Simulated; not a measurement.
System: ZrO₂, space group Fm-3m (No. 225) (one of a set of cubic test structures, which need not be the stable phase).

One of the inputs:
```
crystal:
  lattice:
    - [0.0, 2.540845529647, 2.540845529647]
    - [2.540845529647, 0.0, 2.540845529647]
    - [2.540845529647, 2.540845529647, 0.0]
  atoms:
    - { symbol: Zr, position: [0, 0, 0] }
    - { symbol: O, position: [0.25, 0.25, 0.25] }
    - { symbol: O, position: [0.75, 0.75, 0.75] }
kpoints:
  mp_grid: { grid: [12, 12, 12] }
hamiltonian:
  xc: r2scan
  pseudopotentials: { kind: paw, source: dft }
scf:
  occupations: { method: fermi_dirac, width: 0.1 }
  convergence: { dr2_threshold: "1e-9 eV" }
  max_iter: 300
output:
  forces: true
  stress: true
basis:
  xc_grid: 2
```

Run as:
```bash
dft run input.yaml --threads 1
```

Computed with a development build: equation of state of a cubic crystal from periodic Kohn-Sham density functional theory without spin, third-order Birch-Murnaghan fit to the free energies; pressure corrected for the finite basis. Level: r2SCAN.

```tsv
setting	value
structure type	fluorite
atoms in cell	3
space group number	225
lattice centring	face-centred primitive
k mesh	12×12×12
occupation method	Fermi–Dirac
occupation width	0.1 eV
wave cutoff	1050 eV
datasets	hand-made PAW
density tolerance	1e-09 eV
bands	16
density cutoff ratio	5
search for lower states	default
xc grid level	2
```

What does the calculation give for the energy above the lowest point and pressure against volume? The volume takes the values 10.27, 10.60, 10.94, 11.27, 11.61 Å³/atom.

A third-order Birch–Murnaghan fit gives V0 = 10.98 Å³/atom, B0 = 257 GPa and B′ = 4.2. The energy above the lowest point is 41.6 meV/atom at volume 10.27 Å³/atom and 25.8 meV/atom at 11.61 Å³/atom; the lowest computed point is at volume 10.94 Å³/atom (0.0 meV/atom). The pressure falls from 19.9 GPa at volume 10.27 Å³/atom to −12.7 GPa at 11.61 Å³/atom, and changes sign near 10.98 Å³/atom.

```
volume (Å³/atom)  energy above the lowest point (meV/atom)  pressure (GPa)
           10.27                                      41.6            19.9
           10.60                                      11.0             9.7
           10.94                                       0.0             1.0
           11.27                                       5.8            -6.4
           11.61                                      25.8           -12.7
```

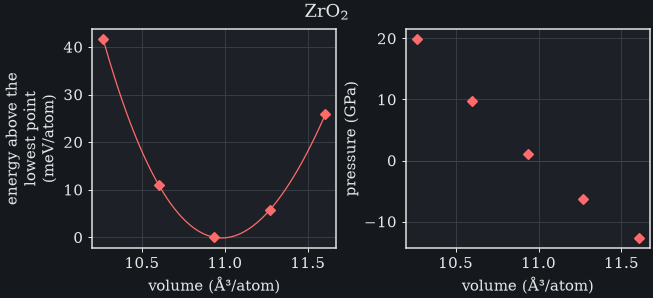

Keep in mind: cubic model structure, not the ambient form.
